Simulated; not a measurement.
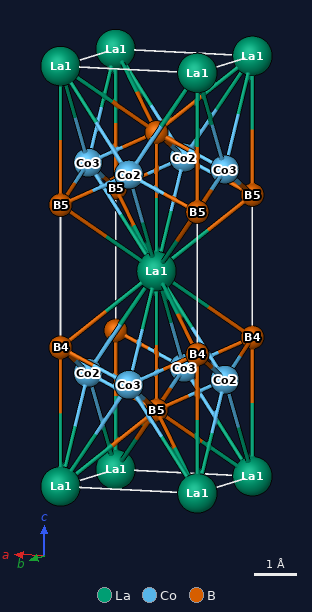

This is a crystal of LaCo$_{2}$B$_{2}$ (built on the ThCr2Si2 type). Style: ball-and-stick. Shown: the conventional cell (2 times the calculation's cell), from a free direction. Lengths and directions refer to the drawn axes.

Method: DFT r2SCAN, scalar-relativistic, plane waves, PAW. Set-up: plane-wave cutoff 500 eV; k-point mesh 12 × 12 × 12; occupations gaussian; smearing width 0.05 eV; collinear spin.

Change: The volume is changed by +2.0 %. The cell's shape and the atoms are relaxed at that volume.

Input
```yaml
crystal:
  lattice:
    - [-1.8023625961, 1.8023625961, 5.1785017386]
    - [1.8023625961, -1.8023625961, 5.1785017386]
    - [1.8023625961, 1.8023625961, -5.1785017386]
  atoms:
    - { symbol: La, position: [0.0, 0.0, 0.0] }
    - { symbol: Co, position: [0.75, 0.25, 0.5], spin: 0.05 }
    - { symbol: Co, position: [0.25, 0.75, 0.5], spin: 0.05 }
    - { symbol: B, position: [0.3306451425, 0.3306451425, 0.0] }
    - { symbol: B, position: [0.6693548575, 0.6693548575, 0.0] }
basis:
  ecutwfc: 500
  ecutrho_ratio: 4
kpoints:
  mp_grid: { grid: [12, 12, 12] }
hamiltonian:
  xc: r2scan
scf:
  occupations: { method: gaussian, width: 0.05 }
output:
  forces: true
  stress: true
  eigenvalues: true
  populations: true
magnetization:
  spin_polarized: true
relax:
  f_tol: 0.01
  max_steps: 40
  cell: { stress_tol: 0.1, fix: [volume] }
```

Command:
```bash
dft run input.yaml --threads 4 --pin off --max-ram 8192MiB --backend cpu --events-out ev --progress --plain --runs-dir out
```

Question: Predict the response.

Answer: The energy rises by 2.4 meV per atom. Pressure: −0.1 GPa before, −2.8 GPa after. Both are metals. The drawn cell changes as follows: a = b 3.581 → 3.598 Å (+0.5 %), c 10.289 → 10.394 Å (+1.0 %); the volume changes by +2.0 %. The largest moves relative to the cell, 0.013 Å, are those of B4 and B5. B5 goes along +c. La and Co stay in place. Near-neighbour distances before and after: B–La 3.074 → 3.101 Å, Co–La 3.134 → 3.161 Å, B–La 3.402 → 3.424 Å, B–Co 1.973 → 1.979 Å. The space group stays I4/mmm (No. 139).

Of two timed runs behind this (r2SCAN fixed-volume relaxation; inputs of 5 atoms), the shorter took 77 s of wall time and the longer 78 s, on 4 threads of Intel Xeon Platinum 8488C (Sapphire Rapids). The hosts were shared, and the program was a development build.
